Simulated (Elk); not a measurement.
Run report: AgPd₃, single-point calculation (part 1 of 2)

System: AgPd₃ (defect cell, 4 atoms in the cell).
Method: DFT, LDA (Perdew-Wang), all-electron APW+lo, Dirac cores, scalar-relativistic bands, no spin polarisation (Elk 11.2.3 (patched build)).

It belongs to a series of runs on one base structure; here: atom 1 (Pd) replaced by Ag.

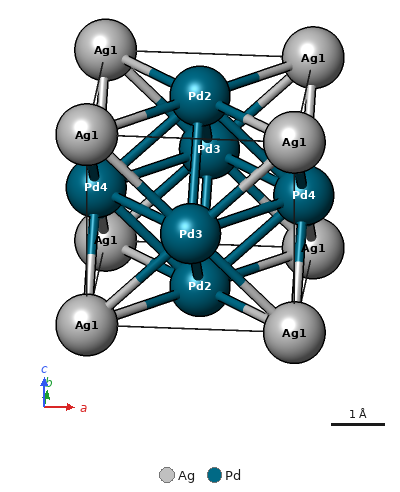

**Figure 1.** The structure as given in the input (ball-and-stick view of the cell of the calculation, seen at an oblique angle; atoms are numbered from 1 in the order of the input).

**Results in brief**

```tsv
quantity	value
outcome	converged
total energy	−20439.412194 hartree
Fermi energy	0.258076 hartree
hardware	1 thread of Arm Neoverse V1, 24 GiB of memory available, shared host
wall time	17 s
peak memory	0.07 GiB
```

**The input (elk.in)**
```
tasks
  0

xctype
  3

rgkmax
  7.0

gmaxvr
  12.0

lmaxapw
  8

lmaxo
  6

lmaxi
  3

nrmtscf
  1.5

nempty
  5

epspot
  1e-06

epsengy
  1e-05

maxscl
  120

lradstp
  4

swidth
  0.003

sppath
  './'

avec
  7.45868597226 0.00000000000 0.00000000000
  0.00000000000 7.45868597226 0.00000000000
  0.00000000000 0.00000000000 7.45868597226

atoms
  2
  'Ag.in'
  1
  0.000000000000 0.000000000000 0.000000000000   0.000 0.000 0.000
  'Pd.in'
  3
  0.500000000000 0.500000000000 0.000000000000   0.000 0.000 0.000
  0.500000000000 0.000000000000 0.500000000000   0.000 0.000 0.000
  0.000000000000 0.500000000000 0.500000000000   0.000 0.000 0.000

ngridk
  7 7 7
```

**Species file Ag.in**
```
 'Ag'                                       : spsymb
 'silver'                                   : spname
  -47.0000                                  : spzn
   196631.6998                              : spmass
  0.291730E-06    2.5000    45.2731    600    : rminsp, rmt, rmaxsp, nrmt
  15                                        : nstsp
   1   0   1   2.00000  T                   : nsp, lsp, ksp, occsp, spcore
   2   0   1   2.00000  T
   2   1   1   2.00000  T
   2   1   2   4.00000  T
   3   0   1   2.00000  T
   3   1   1   2.00000  T
   3   1   2   4.00000  T
   3   2   2   4.00000  T
   3   2   3   6.00000  T
   4   0   1   2.00000  F
   4   1   1   2.00000  F
   4   1   2   4.00000  F
   4   2   2   4.00000  F
   4   2   3   6.00000  F
   5   0   1   1.00000  F
   1                                        : apword
    0.1500   0  F                           : apwe0, apwdm, apwve
   0                                        : nlx
   6                                        : nlorb
   0   2                                    : lorbl, lorbord
    0.1500   0  F                           : lorbe0, lorbdm, lorbve
    0.1500   1  F
   1   2                                    : lorbl, lorbord
    0.1500   0  F                           : lorbe0, lorbdm, lorbve
    0.1500   1  F
   2   2                                    : lorbl, lorbord
    0.1500   0  F                           : lorbe0, lorbdm, lorbve
    0.1500   1  F
   0   2                                    : lorbl, lorbord
    0.1500   0  F                           : lorbe0, lorbdm, lorbve
   -3.4920   0  T
   1   2                                    : lorbl, lorbord
    0.1500   0  F                           : lorbe0, lorbdm, lorbve
   -2.0961   0  T
   2   2                                    : lorbl, lorbord
    0.1500   0  F                           : lorbe0, lorbdm, lorbve
   -0.2735   0  T
```

**Species file Pd.in**
```
 'Pd'                                       : spsymb
 'palladium'                                : spname
  -46.0000                                  : spzn
   193991.7927                              : spmass
  0.294884E-06    2.5000    40.2224    500    : rminsp, rmt, rmaxsp, nrmt
  14                                        : nstsp
   1   0   1   2.00000  T                   : nsp, lsp, ksp, occsp, spcore
   2   0   1   2.00000  T
   2   1   1   2.00000  T
   2   1   2   4.00000  T
   3   0   1   2.00000  T
   3   1   1   2.00000  T
   3   1   2   4.00000  T
   3   2   2   4.00000  T
   3   2   3   6.00000  T
   4   0   1   2.00000  F
   4   1   1   2.00000  F
   4   1   2   4.00000  F
   4   2   2   4.00000  F
   4   2   3   6.00000  F
   1                                        : apword
    0.1500   0  F                           : apwe0, apwdm, apwve
   0                                        : nlx
   6                                        : nlorb
   0   2                                    : lorbl, lorbord
    0.1500   0  F                           : lorbe0, lorbdm, lorbve
    0.1500   1  F
   1   2                                    : lorbl, lorbord
    0.1500   0  F                           : lorbe0, lorbdm, lorbve
    0.1500   1  F
   2   2                                    : lorbl, lorbord
    0.1500   0  F                           : lorbe0, lorbdm, lorbve
    0.1500   1  F
   0   2                                    : lorbl, lorbord
    0.1500   0  F                           : lorbe0, lorbdm, lorbve
   -3.1379   0  T
   1   2                                    : lorbl, lorbord
    0.1500   0  F                           : lorbe0, lorbdm, lorbve
   -1.8352   0  T
   2   2                                    : lorbl, lorbord
    0.1500   0  F                           : lorbe0, lorbdm, lorbve
   -0.1522   0  T
```

Launch command:
```bash
OMP_NUM_THREADS=1 elk
```

**Standard output**
```
┌─────────────────────────────────┐
│ Elk code version 11.2.3 started │
└─────────────────────────────────┘

┌──────────────────┐
│ Current task : 0 │
└──────────────────┘

┌──────────────────┐
│ Elk code stopped │
└──────────────────┘
```

**INFO.OUT (set-up, first and last loops)**
```
┌─────────────────────────┐
│ Elk code version 11.2.3 │
└─────────────────────────┘

All units are atomic (Hartree, Bohr, etc.)

┌─────────────────────────────────────────────────┐
│ Ground-state run starting from atomic densities │
└─────────────────────────────────────────────────┘

Lattice vectors :
   7.458685972       0.000000000       0.000000000
   0.000000000       7.458685972       0.000000000
   0.000000000       0.000000000       7.458685972

Reciprocal lattice vectors :
  0.8423984239       0.000000000       0.000000000
   0.000000000      0.8423984239       0.000000000
   0.000000000       0.000000000      0.8423984239

Unit cell volume      :    414.9415914
Brillouin zone volume :   0.5977954936

Muffin-tin inner radius fraction :   0.1000000000E-01

Nuclei treated as point charges

Species : 1 (Ag)
 parameters loaded from : Ag.in
 name : silver
 nuclear charge    :   -47.00000000
 electronic charge :    47.00000000
 atomic mass :    196631.6998
 muffin-tin radius :    2.500000000
 number of radial points in muffin-tin :    897
 inner part over the whole radius :   0.9307709216E-02
 number on inner part of muffin-tin    :    641
 approximate nuclear radius :   0.8648227117E-04
 number of mesh points to nuclear radius :    335
 atomic positions (lattice), magnetic fields (Cartesian) :
  1 :   0.00000000  0.00000000  0.00000000    0.00000000  0.00000000  0.00000000

Species : 2 (Pd)
 parameters loaded from : Pd.in
 name : palladium
 nuclear charge    :   -46.00000000
 electronic charge :    46.00000000
 atomic mass :    193991.7927
 muffin-tin radius :    2.500000000
 number of radial points in muffin-tin :    749
 inner part over the whole radius :   0.9693020422E-02
 number on inner part of muffin-tin    :    537
 approximate nuclear radius :   0.8586907259E-04
 number of mesh points to nuclear radius :    279
 atomic positions (lattice), magnetic fields (Cartesian) :
  1 :   0.50000000  0.50000000  0.00000000    0.00000000  0.00000000  0.00000000
  2 :   0.50000000  0.00000000  0.50000000    0.00000000  0.00000000  0.00000000
  3 :   0.00000000  0.50000000  0.50000000    0.00000000  0.00000000  0.00000000

Total number of atoms per unit cell :    4
Total muffin-tin volume :    261.7993878
 ratio of muffin-tin to unit cell volume :   0.6309306978

Spin treatment :
 spin-unpolarised

Number of Bravais lattice symmetries :   48
Number of crystal symmetries         :   48
Crystal has inversion symmetry
Real symmetric eigensolver will be used

k-point grid :      7     7     7
k-point offset :    0.000000000       0.000000000       0.000000000
k-point set is reduced with full crystal symmetry group
Total number of k-points :       20

Muffin-tin radius times maximum |G+k| :    7.000000000
 using average radius
Maximum |G+k| for APW functions       :    2.800000000
Maximum (1/2)|G+k|²                   :    3.920000000
Maximum |G| for potential and density :    12.00000000
Constant for pseudocharge density :    8
 order of it for each species :   15  15
 order of it for pair densities of each species (exact exchange by exxq0 0: 15) :   10  10
Radial integration step length :    4

G-vector grid sizes :     30    30    30
Number of G-vectors :    12053

Maximum angular momentum used for
 APW functions            :    8
 outer part of muffin-tin :    6
 inner part of muffin-tin :    3

Total nuclear charge    :   -185.0000000
Total core charge       :    112.0000000
Total valence charge    :    73.00000000
Total excess charge     :    0.000000000
Total electronic charge :    185.0000000

Effective Wigner radius, rₛ :   0.8120364866

Number of empty states         :     20
Total number of valence states :     57
Total number of core states    :    112

Third-order local-orbitals added for an l without core states : T
Total number of local-orbitals :     72

Exchange-correlation functional :      3     0     0
 Perdew-Wang/Ceperley-Alder, Phys. Rev. B 45, 13244 (1992)
 gradient requirement :    0
 local density approximation (LDA)

Smearing type :    3
 Fermi-Dirac
Smearing width :   0.3000000000E-02
Effective electronic temperature (K) :    947.3250744

Mixing type :    3
 Broyden mixing, J. Phys. A: Math. Gen. 17, L317 (1984)

Kohn-Sham potential initialised from atomic data

┌──────────────────────────────┐
│ Self-consistent loop started │
└──────────────────────────────┘

┌─────────────────┐
│ Loop number : 1 │
└─────────────────┘

Energies :
 Fermi                       :     0.18036866715167
 sum of occupied eigenvalues :     -12232.169572529
 electron kinetic            :      21320.698102217
 core electron kinetic       :      20627.435273861
 Coulomb                     :     -41199.604997844
 Coulomb potential           :     -32843.907144699
 nuclear-nuclear             :     -2629.8812821587
 electron-nuclear            :     -44382.455706706
 Hartree                     :      5812.7319910208
 Madelung                    :     -24777.651425495
 xc potential                :     -708.96053004752
 exchange                    :     -543.34397747494
 correlation                 :     -17.504494972895
 electron entropic           :    -0.29370957380813E-02
 total energy                :     -20439.758305170

Charges :
 core                        :    112.0000000
 valence                     :    73.00000000
 interstitial                :    5.662408802
 muffin-tins (core leakage)
  species : 1 (Ag)
   atom 1                    :    46.14094959     ( -0.1140096181E-05)
  species : 2 (Pd)
   atom 1                    :    44.39888054     ( -0.2337942295E-05)
   atom 2                    :    44.39888054     ( -0.2337942295E-05)
   atom 3                    :    44.39888054     ( -0.2337942295E-05)
 total in muffin-tins        :    179.3375912
 total calculated charge     :    184.9988682
 total charge                :    185.0000000
 error                       :   0.1131827870E-02

┌─────────────────┐
│ Loop number : 2 │
└─────────────────┘

Energies :
 Fermi                       :     0.17971141340688
 sum of occupied eigenvalues :     -12232.468205646
 electron kinetic            :      21323.395919799
 core electron kinetic       :      20629.653100808
 Coulomb                     :     -41200.448390194
 Coulomb potential           :     -32843.375782079
 nuclear-nuclear             :     -2629.8812821587
 electron-nuclear            :     -44384.722296058
 Hartree                     :      5814.1551880235
 Madelung                    :     -24778.760499154
 xc potential                :     -712.48834336508
 exchange                    :     -543.40014010941
 correlation                 :     -17.506115616590
 electron entropic           :    -0.28963883146850E-02
 total energy                :     -20437.961622509
```
